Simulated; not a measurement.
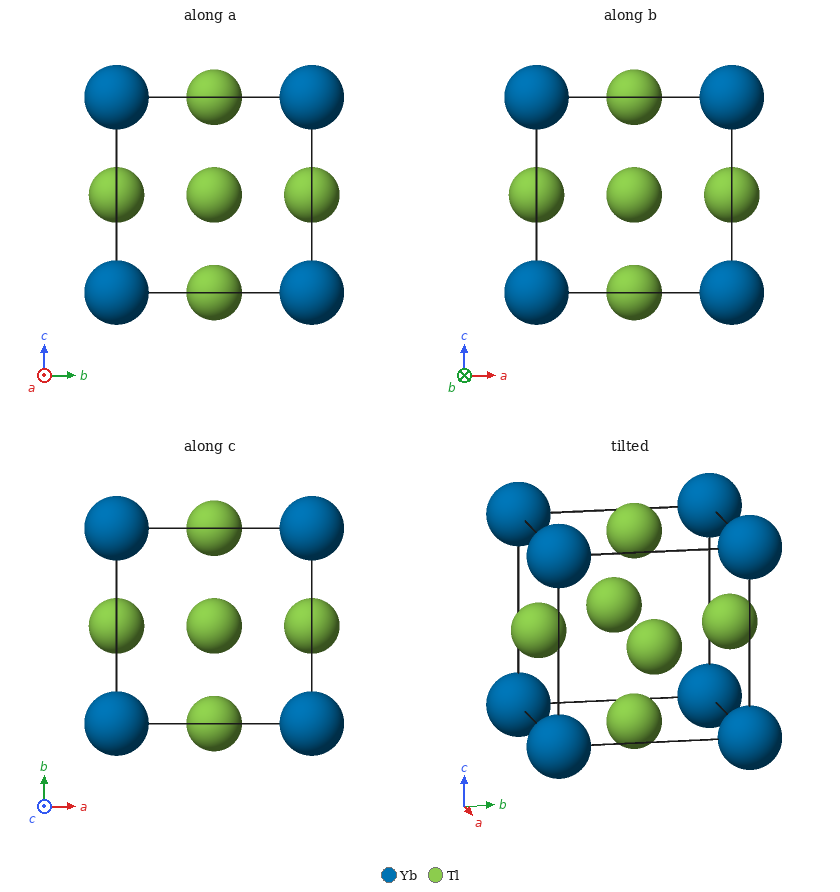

Crystal structure, spheres-only style, seen along the a axis, along the b axis, along the c axis and slightly off an axis. The box is the conventional unit cell; atoms on or close to its faces, edges and corners are drawn wherever they repeat.

Lattice parameters: a = 4.689 Å, b = 4.689 Å, c = 4.689 Å, α = 90.00°, β = 90.00°, γ = 90.00°. Put a along x and b in the xy plane.

Express the structure as a POSCAR file.

```
Yb Tl
1.0
     4.689    0.000    0.000
     0.000    4.689    0.000
     0.000    0.000    4.689
Yb Tl
1 3
Direct
  0.0000 0.0000 0.0000
  0.0000 0.5000 0.5000
  0.5000 0.5000 0.0000
  0.5000 0.0000 0.5000
```

The structure comes from a structure type known for this compound. Earlier steps of the study may have refined or changed the cell and positions. An electronic-structure calculation with the program was run on it.

The PBEsol single point with spin-orbit coupling behind this (4 atoms in its input) took 7.3 s on 8 threads of Intel Xeon, with a peak memory of 1.3 GiB. The host was shared, so the time is rough. The program was a development build.
